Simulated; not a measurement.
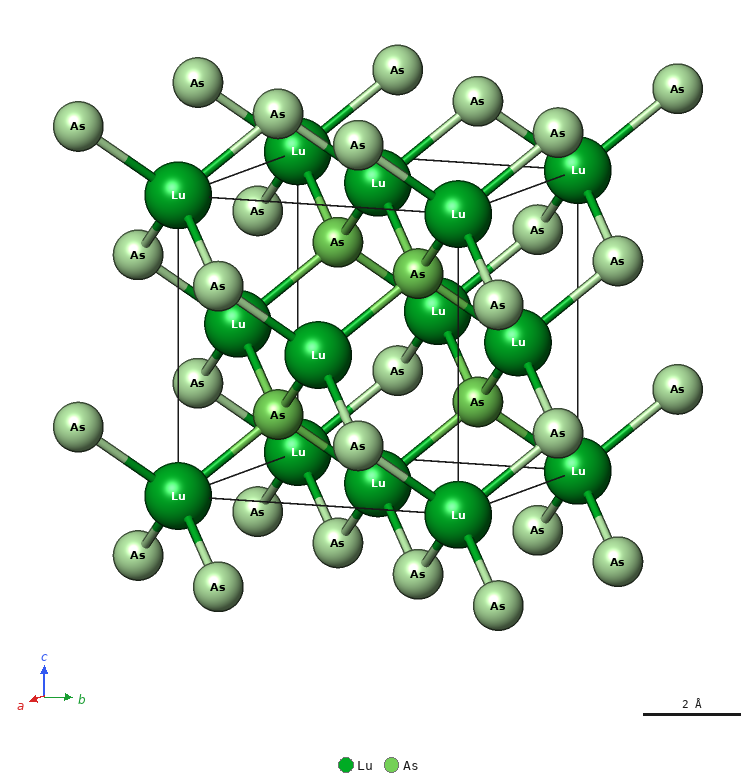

Figure 1. The input geometry (ball-and-stick view of the cell 4 times as large as that of the calculation, set on its symmetry axes, seen slightly off an axis; neighbours outside the cell are drawn fainter). An atom can appear more than once, as a periodic image. Near neighbours in the periodic cell (some may lie outside the picture): Lu has 4 As at 2.75 Å; As has 4 Lu at 2.75 Å.

# Band-structure calculation of LuAs (part 1 of 2)

The run: band-structure calculation of LuAs (F-43m, 2 atoms in the cell). Method and program: DFT, HSE06, plane waves, PAW, no spin polarisation (unnamed code).

The structure was built on a prototype by a generator. The geometry comes from this level: r2SCAN (a point of a series of strains). It belongs to a series of runs on one base structure; here: hydrostatic strain +0.5%.

The program's output
```
Warning: output.stress: scf.convergence.dr2_threshold = 1e-7 eV (the SCF's general default) is looser than the 2e-10 eV advised for a printed stress (1e-10 eV for each atom of the cell: 2). What an SCF threshold leaves in a stress goes as its square root, and in the free energy as the threshold itself, and one threshold admits the most on a small cell: of the crystals measured, under no hybrid functional and no lock of the moments, on runs that ended without the residual-converged pass, on stresses that held no estimate of that error, the worst erred by over 100 MPa in a component at 1e-7 eV an atom and by under 5 at 1e-10. Set scf.convergence.dr2_threshold to 2e-10 eV or tighter. The threshold is an SCF's pass mark: one that does not reach it within its budget of iterations ends unconverged, or closes short of it on a stop that the run arms, and scf.convergence.dr2_threshold's page says what that costs each kind of run
Warning: output.stress: scf.exx.energy_threshold = 1e-6 eV is looser than the 2e-8 eV advised for a stress under a hybrid functional (1e-8 eV for each atom of the cell: 2). Every SCF of the exchange loop can meet its threshold on dr2 while the loop round them stops early: no threshold on dr2 bounds what that leaves in the stress. Set scf.exx.energy_threshold to 2e-8 eV or tighter. The threshold is the loop's pass mark: a loop that does not reach it within its budget of cycles ends unconverged, and scf.exx.energy_threshold's page has the law
scf.n_extra_bands = 4 over 20 filled bands (N_el = 40.0): the run solves 24 bands
Engine: dft, aarch64-unknown-linux-gnu
Pseudopotentials: kind: paw
Pseudopotential: Lu, paw, valence charge 25, recommended cutoff 420 eV (normal), Lu.paw
Pseudopotential: As, paw, valence charge 15, recommended cutoff 420 eV (normal), As.paw
Functional definition: HSE06
  parameter a = 0.25
  parameter omega = 0.11/bohr
  exchange = pbe_x - a*pbe_x_sr(omega) + a*exact_x_sr(omega)
  correlation = pbe_c
davidson cushion auto → on  (no smearing: the cushion is to keep the highest requested band from converging to the state above it; pin scf.eigensolver.cushion to override)
Crystal: 2 atoms, lattice volume = 63.780 Å³
Basis set: ecut = 420 eV, 1243 PW (Γ), exchange–correlation on 60×60×60 points (8 copies of the dense FFT grid, shifted against one another)
Bands: 24, of which v1, the nominal top of the filled ones, is band 20 counted from 1 (19 counted from 0)
Symmetry: 24 space group operations
Space group: F-43m (ITA 216), of the structure as read, at distance tolerance 4.0e-5 Å
k-points: 16 of 216 (time reversal used)
Non-local potential: Lu, projectors of the file, l = 0: 3, l = 1: 2, l = 2: 2, l = 3: 3
Non-local potential: As, projectors of the file, l = 0: 2, l = 1: 2, l = 2: 3, l = 3: 1
PAW form: soft (Blöchl's): semilocal exchange-correlation on the pseudo side does not see the compensation charge
PAW frozen core: Lu, regenerated for the run's functional, and the local potential with it (the file was generated under x = pbe(κ = 0.804, μ = 0.2195149727645171), c = pbe(β = 0.06672455060314922))
PAW frozen core: As, regenerated for the run's functional, and the local potential with it (the file was generated under x = pbe(κ = 0.804, μ = 0.2195149727645171), c = pbe(β = 0.06672455060314922))
PAW one-centre angular grid: Lu, 590 points (default); XC on 96 Gauss nodes
PAW one-centre angular grid: As, 590 points (default); XC on 64 Gauss nodes
Initial density: superposition of atomic densities (neutral atoms: chi_scale 0, normalization atom), corrected by the library's trained network
Initial wavefunctions: pseudopotential atomic-orbital guess
Functional: x = pbe(κ = 0.804, μ = 0.2195149727645171), c = pbe(β = 0.06672455060314922), warm-up for x = pbe(κ = 0.804, μ = 0.2195149727645171) + 0.25 (exact − pbe) at short range (hse, ω = 0.20786987370883472 Å⁻¹), c = pbe(β = 0.06672455060314922); HSE06 as pw.x's `hse` composes it (authors' and Libxc's form: `xc: wpbeh`)
SCF iter   1: F=—  HF=-19590.422145 eV  |F-HF|=—  |Δ(HF+E_count)|=         —  Δρ=2.15e-3  dr2=2.92e-3  ethr=1.77e-3  ⟨swp⟩=6.4  Hψ=1592  notcnv=0
preconditioner: auto → none  [insulator: Δε(μ)=1.640 eV  Ē_g=12.488 eV  n_scr=14 (ndim 8)  ℏωp=24.6 eV  f_vac=0.162]
SCF iter   2: F=—  HF=-19590.422671 eV  |F-HF|=—  |Δ(HF+E_count)|=   5.26e-4  Δρ=1.08e-3  dr2=8.96e-4  ethr=7.29e-6  ⟨swp⟩=4.6  Hψ=1413  notcnv=0  defer=1
SCF iter   3: F=-19590.422450 eV  HF=-19590.422434 eV  |F-HF|=1.63e-5  |Δ(HF+E_count)|=   2.38e-4  Δρ=6.54e-4  dr2=2.22e-4  ethr=2.24e-6  ⟨swp⟩=4.1  Hψ=1251  notcnv=0
SCF 1 stopped early in 3 iterations: F = -19590.422450 eV  dr2 = 2.22e-4
  greatest PAW one-centre occupation: 0.999 electrons in one spin orbital (limit 2), on the As atom at site 1 (counted from 0), in its partial waves of l = 2
Initial density: handed on by an earlier stage of this run
Initial wavefunctions: those handed on with the density
Functional: x = pbe(κ = 0.804, μ = 0.2195149727645171) + 0.25 (exact − pbe) at short range (hse, ω = 0.20786987370883472 Å⁻¹), c = pbe(β = 0.06672455060314922); HSE06 as pw.x's `hse` composes it (authors' and Libxc's form: `xc: wpbeh`)
Exchange kernel: α = 0.2500, screened, ω = 0.2079 Å⁻¹, Wigner–Seitz truncation, v(0) = 1046.8857 eV·Å³, q-mesh 6×6×6, nearest image of the exchange supercell L = 26.91 Å, pair-density grid 18×18×18, without the augmentation charges, whose exchange is taken in its separable form by FFT convolution over the k-point mesh (sized by the pseudopotential files, 25×25×25 at the most), smooth part of the exact exchange by density-matrix convolution
Frozen-core exchange: fock
SCF iter   1: F=—  HF=-19591.743005 eV  |F-HF|=—  |Δ(HF+E_count)|=         —  Δρ=9.56e-3  dr2=3.94e-2  ethr=5.56e-6  ⟨swp⟩=6.5  Hψ=1866  notcnv=0
preconditioner: auto → none  [insulator: Δε(μ)=2.426 eV  Ē_g=10.906 eV  n_scr=14 (ndim 8)  ℏωp=21.8 eV  f_vac=0.162]
SCF iter   2: F=—  HF=-19591.676171 eV  |F-HF|=—  |Δ(HF+E_count)|=   6.68e-2  Δρ=5.90e-3  dr2=2.09e-2  ethr=5.56e-6  ⟨swp⟩=5.0  Hψ=1728  notcnv=0
SCF iter   3: F=—  HF=-19591.654399 eV  |F-HF|=—  |Δ(HF+E_count)|=   2.18e-2  Δρ=1.47e-3  dr2=1.87e-3  ethr=5.56e-6  ⟨swp⟩=4.1  Hψ=1337  notcnv=0
SCF iter   4: F=—  HF=-19591.669517 eV  |F-HF|=—  |Δ(HF+E_count)|=   1.51e-2  Δρ=1.11e-3  dr2=8.58e-4  ethr=1.53e-6  ⟨swp⟩=4.2  Hψ=1517  notcnv=0
iter 5 solved again at ethr=8.95e-8 eV; its pass at ethr=1.53e-6 eV (dr2=3.58e-5 eV) is discarded
SCF iter   5: F=—  HF=-19591.668918 eV  |F-HF|=—  |Δ(HF+E_count)|=   5.99e-4  Δρ=2.93e-4  dr2=5.82e-5  ethr=8.95e-8  ⟨swp⟩=2.1  Hψ=2109  notcnv=0
SCF iter   6: F=—  HF=-19591.668915 eV  |F-HF|=—  |Δ(HF+E_count)|=   3.74e-6  Δρ=6.04e-5  dr2=3.99e-5  ethr=8.94e-8  ⟨swp⟩=3.0  Hψ=945  notcnv=0
SCF iter   7: F=—  HF=-19591.669232 eV  |F-HF|=—  |Δ(HF+E_count)|=   3.18e-4  Δρ=1.27e-4  dr2=2.47e-5  ethr=2.85e-9  ⟨swp⟩=5.6  Hψ=1756  notcnv=0  defer=6
SCF iter   8: F=-19591.669222 eV  HF=-19591.669223 eV  |F-HF|=5.72e-7  |Δ(HF+E_count)|=   9.67e-6  Δρ=2.15e-5  dr2=1.18e-6  ethr=2.85e-9  ⟨swp⟩=4.0  Hψ=1351  notcnv=0
SCF 2 stopped early in 8 iterations: F = -19591.669222 eV  dr2 = 1.18e-6
hybrid outer 1: dexx = +1.691e-2 eV, tail = 5.34e-4 eV
Exchange kernel: α = 0.2500, screened, ω = 0.2079 Å⁻¹, Wigner–Seitz truncation, v(0) = 1046.8857 eV·Å³, q-mesh 6×6×6, nearest image of the exchange supercell L = 26.91 Å, pair-density grid 18×18×18, without the augmentation charges, whose exchange is taken in its separable form by FFT convolution over the k-point mesh (sized by the pseudopotential files, 25×25×25 at the most), smooth part of the exact exchange by density-matrix convolution
Frozen-core exchange: fock
SCF iter   1: F=—  HF=-19591.668793 eV  |F-HF|=—  |Δ(HF+E_count)|=         —  Δρ=5.65e-5  dr2=1.64e-6  ethr=6.68e-6  ⟨swp⟩=2.8  Hψ=862  notcnv=0
preconditioner: auto → none  [insulator: Δε(μ)=2.391 eV  Ē_g=10.379 eV  n_scr=14 (ndim 8)  ℏωp=21.8 eV  f_vac=0.165]
SCF iter   2: F=—  HF=-19591.668799 eV  |F-HF|=—  |Δ(HF+E_count)|=   6.02e-6  Δρ=3.73e-5  dr2=8.28e-7  ethr=3.33e-9  ⟨swp⟩=5.2  Hψ=1645  notcnv=0  defer=2
SCF iter   3: F=—  HF=-19591.668799 eV  |F-HF|=—  |Δ(HF+E_count)|=   4.00e-7  Δρ=1.39e-5  dr2=8.83e-8  ethr=1.78e-9  ⟨swp⟩=4.0  Hψ=1148  notcnv=0
SCF iter   4: F=-19591.668799 eV  HF=-19591.668799 eV  |F-HF|=7.44e-9  |Δ(HF+E_count)|=   1.82e-7  Δρ=1.91e-6  dr2=2.96e-9  ethr=1.80e-10  ⟨swp⟩=4.5  Hψ=1225  notcnv=0  defer=4
SCF 3 converged in 4 iterations: F = -19591.668799 eV  dr2 = 2.96e-9
  Residual-converged pass: ⟨swp⟩=4.0  Hψ=1145  notcnv=0  max |occ|·‖R‖ = 2.4e-6 eV (tolerance 2.4e-6 eV)  dr2=2.94e-9  dr2_onsite=1.01e-8  max |Δocc| = 0.0e0
hybrid outer 2: dexx = +1.784e-6 eV, tail = 1.17e-7 eV, Δε = 4.99e-3 eV (about 2.06e-4 eV left of the loop's levels)
Exchange kernel: α = 0.2500, screened, ω = 0.2079 Å⁻¹, Wigner–Seitz truncation, v(0) = 1046.8857 eV·Å³, q-mesh 6×6×6, nearest image of the exchange supercell L = 26.91 Å, pair-density grid 18×18×18, without the augmentation charges, whose exchange is taken in its separable form by FFT convolution over the k-point mesh (sized by the pseudopotential files, 25×25×25 at the most), smooth part of the exact exchange by density-matrix convolution
Frozen-core exchange: fock
SCF iter   1: F=—  HF=-19591.668799 eV  |F-HF|=—  |Δ(HF+E_count)|=         —  Δρ=2.97e-6  dr2=1.03e-8  ethr=1.46e-9  ⟨swp⟩=5.6  Hψ=918  notcnv=0
preconditioner: auto → none  [insulator: Δε(μ)=2.392 eV  Ē_g=10.379 eV  n_scr=14 (ndim 8)  ℏωp=21.8 eV  f_vac=0.165]
SCF iter   2: F=-19591.668799 eV  HF=-19591.668799 eV  |F-HF|=8.73e-11  |Δ(HF+E_count)|=   2.50e-9  Δρ=8.15e-7  dr2=4.19e-10  ethr=2.45e-11  ⟨swp⟩=4.2  Hψ=1169  notcnv=0
SCF 4 converged in 2 iterations: F = -19591.668799 eV  dr2 = 4.19e-10
  Residual-converged pass: ⟨swp⟩=3.9  Hψ=1028  notcnv=0  max |occ|·‖R‖ = 2.4e-6 eV (tolerance 2.4e-6 eV)  dr2=4.21e-10  dr2_onsite=3.72e-10  max |Δocc| = 0.0e0
```

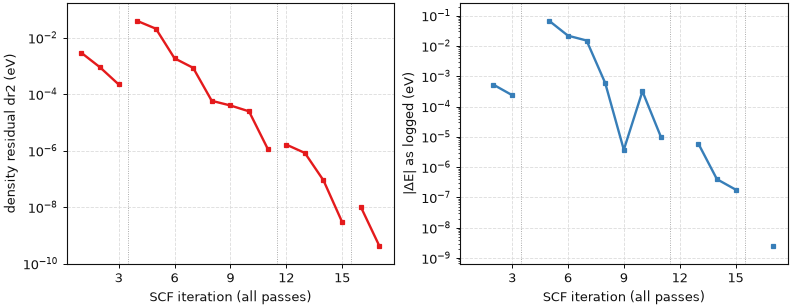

Figure 2. Convergence of the self-consistent field: density residual dr2 and size of the energy change against the SCF iteration. The run starts with a semilocal functional; after that each stretch between dotted lines is one SCF of the hybrid functional between two exact rebuilds of the exchange operator by the outer loop. Early passes are stopped at a loose threshold. The passes take 3, 8, 4 and 2 iterations.

```
hybrid outer 3: dexx = +2.301e-9 eV, tail = 1.68e-9 eV, Δε = 1.03e-4 eV (about 2.07e-5 eV left of the loop's levels), ΔF = 1.85e-17 eV/Å (tail 1.34e-17)
the search or the solves at the SCF's close seem to have found levels that the self-consistency loop had missed (the run counts 1). By its estimate they hold under 1e-12 electrons; where the run keeps them, the occupations were computed again with them
NSCF: frozen V_eff on 7 k-points
hybrid SCF converged: 3 outer / 14 inner (+3 warm-up), last move |dexx| = 2.30e-9 eV, tail = 1.68e-9 eV
Stability not checked: this state was not tested for a lower state beside it, because the functional holds exact exchange (a hybrid, or Hartree-Fock), whose exchange loop this test does not read (fock_operator; see scf.lower_state_search)
Free energy (F): -19591.668799 eV
Frozen-core exchange: fock
Harris-Foulkes:  -19591.668799 eV  (|F-HF|=8.73e-11)
Internal energy: -19591.668799 eV  (E = F + TS)
E sigma→0 (E₀):  -19591.668799 eV
Fermi energy:    7.104679 eV
--- Per-component energies (eV) ---
  E_band       = -477.452816
  E_kinetic    = 516.077957
  E_local      = -9759.355763  (includes V_loc(G=0)·N_el)
  E_nonlocal   = -106.113390
  E_hartree    = 4358.953659
  E_xc         = -236.824992
  E_vxc        = -266.668293  (∫ρ·V_xc dr)
  E_exx        = -167.552811  (= α·E_x^exact, valence–valence)
  E_paw        = -9090.960841  (= ΣΔE_a)
  E_vpaw       = 755.805375  (= ΣTr[D̂ρ^β])
  E_aug_tail   = 0.000040  (compensation charges beyond the density's cutoff)
  E_ewald      = -5106.813866
  E_core_change = 0.921208  (= ΣΔE_core)
  E_smearing   = -0.000000  (= −TS)
  E_closure    = 0.000000  (closes the sum)
  Σ components = -19591.668799   (vs F -19591.668799, Δ=3.64e-12)
--- Forces (eV/Å), atoms counted from 1 ---
  atom   1  Lu     0.00000000    -0.00000000    -0.00000000
  atom   2  As    -0.00000000     0.00000000     0.00000000
  max |Σ_I F_I| component: 1.28e-16 eV/Å
--- Stress (GPa, compression-positive) ---
        0.215696      -0.000000      -0.000000
       -0.000000       0.215696       0.000000
       -0.000000       0.000000       0.215696
  P = ⅓ Tr σ = 0.2157 GPa (2.157 kbar)
--- Band table (eV; the first three rows and the last of 16) ---
  k-point 0: bands = ["-51.0272", "-29.1705", "-29.1705", "-29.1705", "-29.1604", "-29.1604", "-20.3581", "-20.3581", "-20.3581", "-3.1923", "0.4497", "0.4497", "0.4497", "0.4697", "0.4697", "0.4697", "0.5045", "6.5091", "6.5091", "6.5091", "10.4554", "11.9143", "11.9143", "15.6498"]
  k-point 1: bands = ["-51.0270", "-29.1704", "-29.1704", "-29.1699", "-29.1604", "-29.1604", "-20.3748", "-20.3610", "-20.3610", "-3.0096", "0.4504", "0.4512", "0.4512", "0.4669", "0.4669", "0.4698", "0.5045", "5.8822", "6.5980", "6.5980", "11.5125", "11.7339", "11.7339", "14.5925"]
  k-point 2: bands = ["-51.0266", "-29.1701", "-29.1701", "-29.1687", "-29.1604", "-29.1604", "-20.4079", "-20.3666", "-20.3666", "-2.6181", "0.4525", "0.4525", "0.4540", "0.4635", "0.4635", "0.4700", "0.4979", "5.0879", "6.7472", "6.7472", "11.8063", "11.8063", "12.1770", "13.2615"]
  k-point 15: bands = ["-51.0260", "-29.1696", "-29.1694", "-29.1679", "-29.1606", "-29.1603", "-20.4169", "-20.3908", "-20.3850", "-2.1346", "0.4471", "0.4545", "0.4599", "0.4602", "0.4618", "0.4650", "0.4843", "5.0669", "6.2608", "7.0086", "9.6924", "11.5514", "12.6340", "13.1715"]
```

Time and hardware: the HSE06 single point behind this (2 atoms in its input) needed 58 s (wall time) on 4 threads of Arm Neoverse V2, with a peak memory of 2.1 GiB. Command: `dft run input.yaml --threads 4 --pin off --max-ram 4608MiB --backend cpu --events-out ev --progress --plain --runs-dir out`. The host was shared with other jobs. The unnamed code was a development build.
